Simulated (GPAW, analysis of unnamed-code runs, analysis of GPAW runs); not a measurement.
# Ti on the Ga site in GaAs: charge-transition level, PBE (GPAW)

How near does this set-up come to the measured charge-transition level? Subject: Ti on the Ga site in GaAs. Set-up: PBE, LCAO dzp, h 0.18, 64-site cell, PBE lattice, k: the zone centre alone then 2x2x2 shifted, dielectric constants 10.9 and 12.9 (handbook). The model is a cell of 64 host atoms with 1 Ga taken out and 1 Ti put in. The level is the Fermi energy at which two charge states have equal formation energy, after a correction for the images of the charge. A larger cell tests how far the defect's images disturb the number.

What was measured. (+1/0) level below the conduction-band bottom: 0.9 eV, by DLTS; Ti(4+/3+) donor level, value from Fig. 2 (“Band-Edge Hydrostatic Deformation Potentials in III-V Semiconductors”, 1987, D. D. Nolte, W. Walukiewicz, and E. E. Haller).

Program: GPAW 26.7.0. Level of theory: GPAW LCAO dzp PAW DFT, PBE; relaxation of all atoms of a defect supercell. Results are calculated unless marked as measured.

### 1. The structure

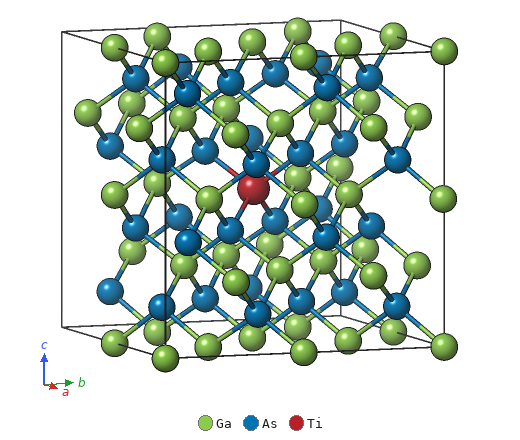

Start, viewed slightly off an axis; gallium green, arsenic blue, titanium red. Bonds to atoms that aren't drawn are left out. Some periodic images of atoms are drawn too.

The cell holds 64 atoms: 31 Ga, 32 As and 1 Ti. Its edges and angles: a = 11.533 Å, b = 11.533 Å, c = 11.533 Å, α = 90.0°, β = 90.0°, γ = 90.0°. It derives from GaAs (space group F-43m). Nearest the centre at fractional (0.500, 0.500, 0.500): Ti57 at 0.05 Å, As16 at 2.47 Å, As23 at 2.47 Å, As38 at 2.50 Å, As61 at 2.52 Å, Ga34 at 4.04 Å, Ga51 at 4.05 Å, Ga27 at 4.07 Å. The cell carries charge +1.

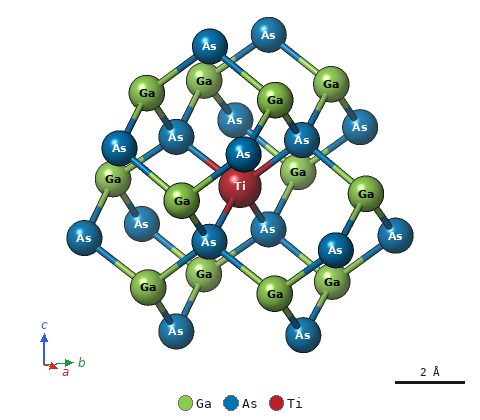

The atoms within 5 Å of the centre.

The host's primitive cell comes from a first run (GPAW LCAO dzp PAW DFT, PBE; relaxation of cell and atoms of a defect-free cell): vectors of 4.078, 4.078 and 4.078 Å. That is 23.97 Å³ an atom, 6.1 % over the diffraction cell's volume. The supercell is built on it.

### 2. Relaxation, charge +1

Every later number rests on the structure around the defect, so the atoms are relaxed at the host's lattice first.

The input, run.py:

```python
import numpy as np
from ase.io import read, write
from ase.parallel import parprint, world
from gpaw import GPAW
from ase.optimize import BFGS

atoms = read('POSCAR')
calc = GPAW(mode='lcao',
            h=0.18,
            basis='dzp',
            xc='PBE',
            kpts={'size': (1, 1, 1), 'gamma': True},
            charge=1,
            occupations={'name': 'fermi-dirac', 'width': 0.01},
            nbands=140,
            convergence={'density': 1e-05, 'forces': 0.001},
            maxiter=150,
            symmetry='off',
            txt='gpaw.txt')
atoms.calc = calc
opt = BFGS(atoms, trajectory='relax.traj', logfile='-')
done = opt.run(fmax=0.02, steps=80)
parprint('Converged:', done)
energy = atoms.get_potential_energy()
forces = atoms.get_forces()
parprint(f'Energy: {energy:.6f} eV, largest force {np.linalg.norm(forces, axis=1).max():.4f} eV/A')
calc.write('gs.gpw')
write('final.xyz', atoms)
for s in range(calc.get_number_of_spins()):
    parprint('Levels (eV), spin', s, calc.get_eigenvalues(kpt=0, spin=s)[-16:].round(3))
```

The input, POSCAR:

```
Ga As Ga As Ga As Ga As Ga As Ga As Ga As Ti Ga As
 1.0000000000000000
    11.5333821635829494    0.0000000000000000    0.0000000000000003
     0.0000000000000071   -0.0000000000000071  -11.5333821635829725
     0.0000000000000036   11.5333821635829512    0.0000000000000163
 Ga  As  Ga  As  Ga  As  Ga  As  Ga  As  Ga  As  Ga  As  Ti  Ga  As 
   4   4   4   4   4   4   4   4   4   4   4   4   4   4   1   3   4
Direct
 -0.0039674959610988  0.0014128795857571 -0.0010281382204153
 -0.0006257484430010  0.2532778082052495  0.2472325583328381
  0.2487602633848867 -0.0040644411527517  0.2508588901946287
  0.2536954398083755  0.2478892215869286  0.0008262325574854
  0.1259279558890999  0.1265469175488250  0.1289421141937052
  0.1258703249522908  0.3738351491271406  0.3709158870578457
  0.3763951340731481  0.1244006286471468  0.3709393748626377
  0.3776230425657983  0.3738570212232984  0.1217430738078877
  0.0012591486360622 -0.0041170312898670  0.5005088410321723
 -0.0027954583676358  0.2520975250341679  0.7474348250797817
  0.2460640311653177  0.0015496628594869  0.7509492183520136
  0.2495440408104605  0.2493630392970717  0.5042638836060408
  0.1259520158193451  0.1266936019561204  0.6211244741653328
  0.1248040198730293  0.3733630656765261  0.8790095333476589
  0.3711724145584897  0.1270353997774261  0.8750325563805801
  0.3761393252414115  0.3745312800114527  0.6208434916954417
 -0.0035826352179412  0.4976226775538973  0.0005544222288895
 -0.0032503107393872  0.7471462738899550  0.2497066597338665
  0.2464622337373697  0.4975324970467493  0.2504358442062909
  0.2492313432358345  0.7535544127297255 -0.0023600080616667
  0.1276791153794768  0.6239564942005508  0.1217553494110974
  0.1261235164742244  0.8758967711667597  0.3790899672769240
  0.3791052867539401  0.6239653855151240  0.3740669867734647
  0.3786965935105892  0.8731501059756440  0.1236933215186085
 -0.0042253420962579  0.5007839691393254  0.5005711371846061
 -0.0040542833021928  0.7484910375898072  0.7502830909317675
  0.2477523831513394  0.4978113693596503  0.7470079379105370
  0.2522579960651353  0.7519480537463342  0.5031465634423432
  0.1237490396061415  0.6287042613625439  0.6268729302428520
  0.1268451802083779  0.8731541796832947  0.8715384138853615
  0.3724038728185645  0.6272502905761084  0.8723560183715502
  0.3708957736031320  0.8763569522282619  0.6253291331868257
  0.5035380427721361  0.0020702131141736 -0.0014109543330321
  0.4975204423018840  0.2530230339909254  0.2518728001059607
  0.7486929222957011 -0.0040085395316919  0.2489912979512014
  0.7483274884179771  0.2467285727831372  0.0023010410900790
  0.6231611820917551  0.1270565804029072  0.1283441810657608
  0.6254728020991691  0.3719987184322657  0.3780924240850334
  0.8731987125078432  0.1286388340735791  0.3734806012035805
  0.8747904008313634  0.3777504655941816  0.1216555523926786
  0.4981908298390289  0.0039396977160016  0.4999974779677052
  0.4957160823902863  0.2498361449825674  0.7506446104031971
  0.7460585152516669  0.0005413573142587  0.7517221937644817
  0.7535994766675546  0.2486118727353982  0.5019776732648401
  0.6228769072841386  0.1281878674070876  0.6270308374145669
  0.6253161493433356  0.3733375691709406  0.8789913272311103
  0.8717863381295579  0.1267072063284901  0.8773562991442994
  0.8741231203923854  0.3724897989170421  0.6284240754407542
  0.5021646236503909  0.4966840138979370 -0.0017643587357896
  0.4981523143132329  0.7531008124515192  0.2475988875767919
  0.7496275962681711  0.5032970345888212  0.2527901970371461
  0.7475735677575035  0.7490590935814666  0.0034671952367294
  0.6238622898460833  0.6277498692437882  0.1281524841069360
  0.6235488237533943  0.8788675072140967  0.3736844019909484
  0.8773952833674439  0.6220436075812886  0.3729223374145777
  0.8731587233387852  0.8766278227132290  0.1285713043237469
  0.4970541905705949  0.5027598867858883  0.5015809974257317
  0.4985130867487639  0.7504440491369631  0.7540479909180634
  0.7506493348854832  0.5042559318341399  0.7494903633106683
  0.7466810301283153  0.7525983013638973  0.4989862987922069
  0.6254833885081339  0.6237030371357708  0.6291083503541492
  0.6246282345919956  0.8707398983533203  0.8757124917507262
  0.8729697095754344  0.6272405739328282  0.8781067781768482
  0.8759546405175532  0.8791529591279833  0.6242025578265412
```

Run with:

```sh
$ OMP_NUM_THREADS=1 mpirun -n 4 gpaw python run.py > stdout
```

The log of the run:

```text
__  _  _
 | _ |_)|_||  |
 |__||  | ||/\| - 26.7.0

Input parameters:
  mode=LCAO(),
  basis={'default': 'dzp'},
  charge=1,
  convergence={'density': 1e-05, 'forces': 0.001},
  h=0.18,
  kpts=MonkhorstPack(size=(1, 1, 1), gamma=True),
  maxiter=150,
  nbands=140,
  occupations=Occupations(name='fermi-dirac', width=0.01),
  symmetry=Symmetry(point_group=False, time_reversal=False),
  xc=XC(name='PBE')

                    Ga            Ga   As
           Ga           As
               As        Ga   As
             Ga Ga         Ga  Ga
                 As  As         As As
       Ga         Ga  Ga        Ga
            As         As As         As
         Ga         Ga Gas        Ga   As
           Ga As         Ti As
               Ga  As        Gas As
             Ga Ga         Ga  Ga
                 As  As         As As
       Ga         Ga  Ga        Ga
            As        As  As         As
         Ga   As       Ga
                            AGa
              Ga   As            As

Atoms  # Å, Bohr magnetons
|    | symbol |         x |         y |          z |    initial magnetic moments |
|----|--------|-----------|-----------|------------|-----------------------------|
|  0 |     Ga | -0.045759 | -0.011858 |  -0.016295 | ( 0.0000,  0.0000,  0.0000) |
|  1 |     Ga | -0.007217 |  2.851428 |  -2.921150 | ( 0.0000,  0.0000,  0.0000) |
|  2 |     Ga |  2.869047 |  2.893251 |   0.046877 | ( 0.0000,  0.0000,  0.0000) |
|  3 |     Ga |  2.925966 |  0.009529 |  -2.859001 | ( 0.0000,  0.0000,  0.0000) |
|  4 |     As |  1.452375 |  1.487139 |  -1.459514 | ( 0.0000,  0.0000,  0.0000) |
|  5 |     As |  1.451711 |  4.277915 |  -4.311584 | ( 0.0000,  0.0000,  0.0000) |
|  6 |     As |  4.341109 |  4.278186 |  -1.434760 | ( 0.0000,  0.0000,  0.0000) |
|  7 |     As |  4.355271 |  1.404109 |  -4.311836 | ( 0.0000,  0.0000,  0.0000) |
|  8 |     Ga |  0.014522 |  5.772560 |   0.047483 | ( 0.0000,  0.0000,  0.0000) |
|  9 |     Ga | -0.032241 |  8.620451 |  -2.907537 | ( 0.0000,  0.0000,  0.0000) |
| 10 |     Ga |  2.837951 |  8.660984 |  -0.017873 | ( 0.0000,  0.0000,  0.0000) |
| 11 |     Ga |  2.878087 |  5.815868 |  -2.875999 | ( 0.0000,  0.0000,  0.0000) |
| 12 |     As |  1.452653 |  7.163666 |  -1.461206 | ( 0.0000,  0.0000,  0.0000) |
| 13 |     As |  1.439412 | 10.137953 |  -4.306139 | ( 0.0000,  0.0000,  0.0000) |
| 14 |     As |  4.280873 | 10.092085 |  -1.465148 | ( 0.0000,  0.0000,  0.0000) |
| 15 |     As |  4.338159 |  7.160425 |  -4.319612 | ( 0.0000,  0.0000,  0.0000) |
| 16 |     Ga | -0.041320 |  0.006394 |  -5.739273 | ( 0.0000,  0.0000,  0.0000) |
| 17 |     Ga | -0.037487 |  2.879962 |  -8.617124 | ( 0.0000,  0.0000,  0.0000) |
[...]
| 20 |     As |  1.472572 |  1.404251 |  -7.196329 | ( 0.0000,  0.0000,  0.0000) |
| 21 |     As |  1.454631 |  4.372189 | -10.102052 | ( 0.0000,  0.0000,  0.0000) |
[...]
| 56 |     Ti |  5.732716 |  5.784925 |  -5.798522 | ( 0.0000,  0.0000,  0.0000) |
[...]
Unit cell  # Å
| periodic |         x |         y |          z |   lengths |    angles |
|----------|-----------|-----------|------------|-----------|-----------|
|      yes | 11.533382 |  0.000000 |   0.000000 | 11.533382 | 90.000000 |
|      yes |  0.000000 | -0.000000 | -11.533382 | 11.533382 | 90.000000 |
|      yes |  0.000000 | 11.533382 |   0.000000 | 11.533382 | 90.000000 |

Number of symmetries: 1
Symmetry operations  # r_c * U_cc + t_c -> r_c
|   | kind |            matrix            |
|---|------|------------------------------|
| 0 |  E   |  1, 0, 0,  0, 1, 0,  0, 0, 1 |

BZ-sampling:
  Number of BZ points: 1
  Number of IBZ points: 1

  Monkhorst-Pack size: [1, 1, 1]
  Monkhorst-Pack shift: [0, 0, 0]

K-points  # in reciprocal-cell coordinates
|   |                                coordinates |     weight |
|---|--------------------------------------------|------------|
| 0 | (  0.00000000,   0.00000000,   0.00000000) | 1.00000000 |

basis functions: 848
Spin-components: 1 (collinear spins)
Bands:           140
Projectors:      321
Spin-degeneracy: 2
Datatype:        <class 'float'>

Density:
  Valence electrons: 265.0
  Components: 1
  Grid points: [64 64 64]
  Charge: 1.0  # |e|

Potential:
  Grid points: [64 64 64]

species:
  Ga:
    name:    Gallium
    Z:       31.0
    valence: 3
    core:    28
    charge:  0.0  # [|e|]
    compensation charges:
      type: gauss
      rc: 0.37  # [Å]
      lmax: 2
    cutoffs:
      filter: 2.06  # [Å]
      core: 4.17  # [Å]
    projectors
    | kind |    occ | energy [eV] | rcut [Å] |
    |------|--------|-------------|----------|
    |   4s |  2.000 |      -8.945 |    1.164 |
    |   4p |  1.000 |      -2.580 |    1.164 |
    |    s |        |      18.266 |    1.164 |
    |    p |        |      24.631 |    1.164 |
    |    d |        |       0.000 |    1.164 |

    LCAO basis set for Ga:
      Name: dzp
      File: <dir>
      Number of radial functions: 5
      Number of spherical harmonics: 13
        l=0, rc=7.2656 Bohr: 4s-sz confined orbital
        l=1, rc=10.3438 Bohr: 4p-sz confined orbital
        l=0, rc=4.1406 Bohr: 4s-dz split-valence wave
        l=1, rc=6.0938 Bohr: 4p-dz split-valence wave
[...]
- Maximum change in the atomic [forces] across last 2 cycles: 0.001 eV/Ang OR
Maximum error relative to the maximum force is below inf
- Maximum [total energy] change in last 3 cyles: 0.0005 eV / valence electron
- Maximum integral of absolute [eigenst]ate change: 4e-08 eV^2 / valence electron
maximum number of iterations: 150

SCF iterations
|iter     | |      energy | eigst |  dens |force |
|---------|-|-------------|-------|-------|------|
|iter:   1| | -260.500887c|      c|       |      |
[...]
|iter:   8| | -260.500844c|      c| -5.23c|-1.87 |
|iter:   9| | -260.500844c|      c| -5.60c|-3.76c|

Converged in 9 steps
SCF loop duration: 46.507 s (5.167 s/step)
Energy contributions relative to reference atoms: (reference = -3630743.986884)

Energy contributions:
  Kinetic:         772.795599
  Coulomb:        -704.352259
  Zero:              1.891501
  External:          0.000000
  Xc:             -330.835685
  Entropy:          -0.000000
  Spinorbit:         0.000000
  ----------------------------
  Free energy:    -260.500844
  Extrapolated:   -260.500844

dipole moment: (237.645928, -169.330878, 228.202987)  # |e|*Ang

Fermi level: 4.445
Eigenvalues  # (at kpt = [0.000, 0.000, 0.000])
| band index |      eig [eV] | occ [0-2] |
|------------|---------------|-----------|
[...]
|        ... |               |           |
[...]
Gap: 0.333 eV
Transition (v -> c):
  (s=0, k=0, n=131, [0.00, 0.00, 0.00]) -> (s=0, k=0, n=132, [0.00, 0.00, 0.00])
No difference between direct/indirect transitions

Forces  # eV/Ang
|        x |        y |        z |
|----------|----------|----------|
[...]
Ga  As        Ga   As
           Ga            Ga
               As             As
             Ga Ga         Ga  Ga
                 As  As         As As
       Ga         Ga  Ga        Ga
            As         As As         As
         Ga         Ga Gas        Ga   As
           Ga As         Ti As
              Gas  As        Gas As
             Ga Ga         Ga  Ga
                 As  As         As As
       Ga         Ga  Ga        Ga
            As         As As         As
         Ga            Ga
              As            As
              Ga   As        Ga  As

Atoms  # Å, Bohr magnetons
|    | symbol |         x |         y |          z |    initial magnetic moments |
|----|--------|-----------|-----------|------------|-----------------------------|
[...]
| 50 |     Ga |  8.651081 |  2.875581 |  -5.784460 | ( 0.0000,  0.0000,  0.0000) |
| 51 |     Ga |  8.648767 |  0.008021 |  -8.654474 | ( 0.0000,  0.0000,  0.0000) |
[...]
| 55 |     As | 10.082913 |  1.449980 | -10.095533 | ( 0.0000,  0.0000,  0.0000) |
| 56 |     Ti |  5.758143 |  5.772907 |  -5.771011 | ( 0.0000,  0.0000,  0.0000) |
| 57 |     Ga |  5.742247 |  8.671588 |  -8.672753 | ( 0.0000,  0.0000,  0.0000) |
| 58 |     Ga |  8.655176 |  8.670860 |  -5.754697 | ( 0.0000,  0.0000,  0.0000) |
| 59 |     Ga |  8.650807 |  5.751504 |  -8.670298 | ( 0.0000,  0.0000,  0.0000) |
| 60 |     As |  7.190990 |  7.207295 |  -7.206003 | ( 0.0000,  0.0000,  0.0000) |
| 61 |     As |  7.204372 | 10.106493 | -10.098378 | ( 0.0000,  0.0000,  0.0000) |
| 62 |     As | 10.087097 | 10.099377 |  -7.216209 | ( 0.0000,  0.0000,  0.0000) |
| 63 |     As | 10.084629 |  7.210841 | -10.102388 | ( 0.0000,  0.0000,  0.0000) |

Unit cell  # Å
| periodic |         x |         y |          z |   lengths |    angles |
|----------|-----------|-----------|------------|-----------|-----------|
|      yes | 11.533382 |  0.000000 |   0.000000 | 11.533382 | 90.000000 |
|      yes |  0.000000 | -0.000000 | -11.533382 | 11.533382 | 90.000000 |
|      yes |  0.000000 | 11.533382 |   0.000000 | 11.533382 | 90.000000 |

Initialization done in: 2.429 s

convergence criteria:
- Maximum integral of absolute [dens]ity change: 1e-05 electrons / valence electron
- Maximum change in the atomic [forces] across last 2 cycles: 0.001 eV/Ang OR
Maximum error relative to the maximum force is below inf
- Maximum [total energy] change in last 3 cyles: 0.0005 eV / valence electron
- Maximum integral of absolute [eigenst]ate change: 4e-08 eV^2 / valence electron
maximum number of iterations: 150

SCF iterations
|iter     | |      energy | eigst |  dens |force |
|---------|-|-------------|-------|-------|------|
|iter:   1| | -260.501113c|      c|       |      |
|iter:   2| | -260.501107c|      c| -3.89 |      |
|iter:   3| | -260.501094c|      c| -3.94 |      |
|iter:   4| | -260.501094c|      c| -4.22 |      |
|iter:   5| | -260.501091c|      c| -4.37 |      |
|iter:   6| | -260.501091c|      c| -4.66 |      |
|iter:   7| | -260.501091c|      c| -5.05c|-1.91 |
|iter:   8| | -260.501091c|      c| -5.49c|-3.79c|

Converged in 8 steps
SCF loop duration: 43.724 s (5.466 s/step)
Energy contributions relative to reference atoms: (reference = -3630743.986884)

Energy contributions:
  Kinetic:         772.795791
  Coulomb:        -704.351982
  Zero:              1.891421
  External:          0.000000
  Xc:             -330.836321
  Entropy:          -0.000000
  Spinorbit:         0.000000
  ----------------------------
  Free energy:    -260.501091
  Extrapolated:   -260.501091

dipole moment: (237.608574, -169.281635, 228.098425)  # |e|*Ang

Fermi level: 4.445
Eigenvalues  # (at kpt = [0.000, 0.000, 0.000])
| band index |      eig [eV] | occ [0-2] |
|------------|---------------|-----------|
[...]
|        ... |               |           |
[...]
|        135 |         5.279 |     0.000 |
|        136 |         5.279 |     0.000 |
|        137 |         5.280 |     0.000 |
|        138 |         5.533 |     0.000 |
|        139 |         5.846 |     0.000 |

Gap: 0.333 eV
Transition (v -> c):
  (s=0, k=0, n=131, [0.00, 0.00, 0.00]) -> (s=0, k=0, n=132, [0.00, 0.00, 0.00])
No difference between direct/indirect transitions

Forces  # eV/Ang
|        x |        y |        z |
|----------|----------|----------|
[...]
|  0.00761 |  0.00768 |  0.00561 |  # Ga  59
| -0.00168 | -0.00349 | -0.00360 |  # As  60
| -0.00361 | -0.00575 | -0.00117 |  # As  61
|  0.00273 |  0.00543 |  0.00194 |  # As  62
| -0.00417 |  0.00675 |  0.00482 |  # As  63

# Writing to gs.gpw (mode='')
```

Run time: 16 min. Hardware: 4 MPI ranks of Arm Neoverse V2, shared host; peak memory 2.8 GiB.

Relaxation path:

```csv
step,energy less that of the first step (eV)
0,0.0000
1,-0.3149
2,-0.7605
3,-0.7690
4,-0.7931
5,-0.7961
6,-0.8027
7,-0.8072
8,-0.8105
9,-0.8121
10,-0.8134
11,-0.8147
12,-0.8155
13,-0.8160
14,-0.8165
15,-0.8171
16,-0.8175
17,-0.8177
```

The atoms that moved most (Å):

```csv
atom,dx,dy,dz,length
Ga12,-0.023,-0.069,0.003,0.073
Ga27,0.000,0.054,-0.041,0.068
Ga59,-0.001,0.026,0.061,0.067
As24,-0.057,0.008,-0.029,0.064
Ga49,-0.034,0.026,-0.045,0.062
As30,-0.034,0.039,-0.029,0.059
As21,-0.044,0.032,-0.020,0.058
As55,-0.034,0.027,-0.038,0.058
```

Neighbours of Ti57 at the end:

```csv
atom,distance (Å)
As16,2.482
As23,2.483
As61,2.484
As38,2.484
Ga42,4.090
Ga28,4.093
Ga51,4.094
Ga60,4.096
Ga34,4.097
Ga59,4.098
Ga27,4.101
Ga19,4.101
Ga58,4.102
Ga12,4.102
Ga44,4.103
Ga50,4.104
```

First to last step the energy falls by 0.818 eV; the largest move, 0.07 Å, is that of Ga12. Judged within 0.08 Å, the space group went from P1 to P-43m.

(Part 1 of 4 ends here.)

[Logs are printed without paths, hosts, clocks, repeated set-up lines and the standing remarks that a program may print on its own settings, such as how far it seeks lower states.]

[Hosts, paths, dates, database ids (printed as entryN), source tags and the programs' standing remarks are cut or masked in the printed files.]

[For some hosts the program warned that the k-mesh of the response run may be too coarse for force constants and the static dielectric constant; such warnings are not shown here.]
